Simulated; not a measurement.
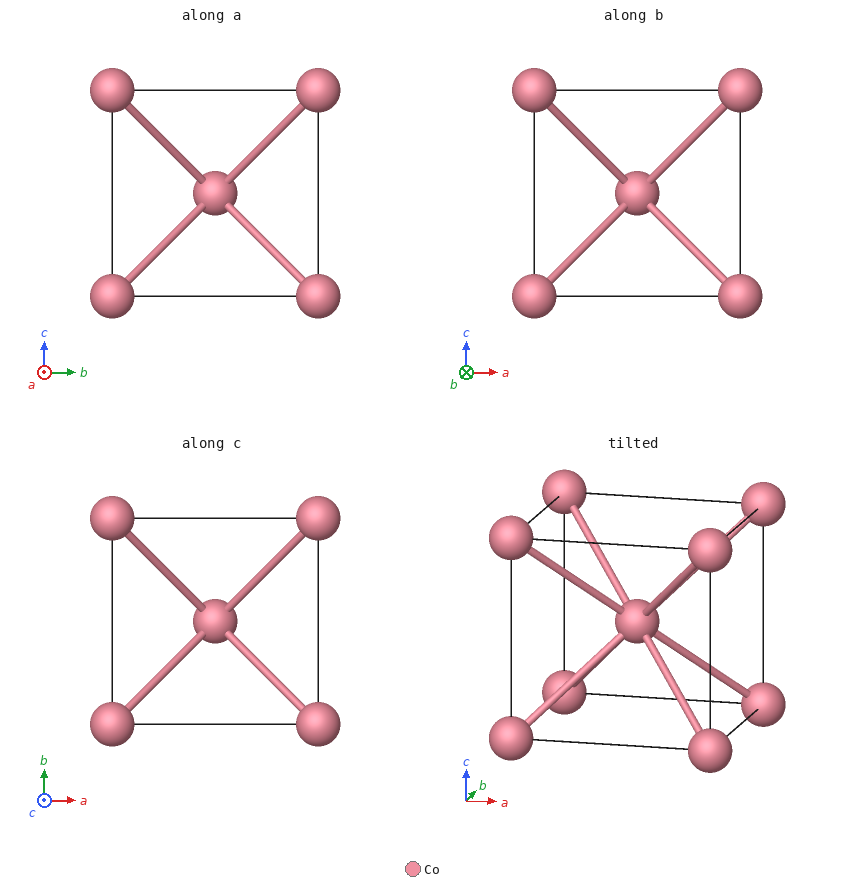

An orthographic ball-and-stick view of the structure, along the a axis, along the b axis, along the c axis and slightly off an axis. Atoms at the boundary of the conventional unit cell (the box) are drawn once for each face, edge or corner they touch.

Lattice parameters: a = 2.8487 Å, b = 2.8487 Å, c = 2.8487 Å, α = 90.000°, β = 90.000°, γ = 90.000°.

> Record the structure as a CIF with its space group and independent sites.

```cif
data_structure
_symmetry_space_group_name_H-M 'I m -3 m'
_symmetry_Int_Tables_number 229
_cell_length_a 2.8487
_cell_length_b 2.8487
_cell_length_c 2.8487
_cell_angle_alpha 90.000
_cell_angle_beta 90.000
_cell_angle_gamma 90.000
_cell_volume 23.12
loop_
_atom_site_label
_atom_site_type_symbol
_atom_site_symmetry_multiplicity
_atom_site_Wyckoff_symbol
_atom_site_fract_x
_atom_site_fract_y
_atom_site_fract_z
_atom_site_occupancy
Co1 Co 2 a 0.0000 0.0000 0.0000 1
```

Provenance: a structure type filled with this element by a generator (whether the element takes this form wasn't checked). Earlier steps of the study may have refined or changed the cell and positions. The program was used for an electronic-structure calculation on it.

At this level of theory the cell isn't at rest (stretched, at -7 GPa), so its distances can differ from those at equilibrium, the more so the softer the solid.

Time and hardware: the PBE equation of state behind this took 13 s of wall time on one thread of Intel Xeon Platinum 8259CL (Skylake/Cascade Lake). Launch command: `dft run input.yaml --threads 1 --pin off --max-ram 3584MiB --backend cpu --events-out ev --progress --plain --runs-dir out`. The host was shared, so the time is rough. The program was a development build.
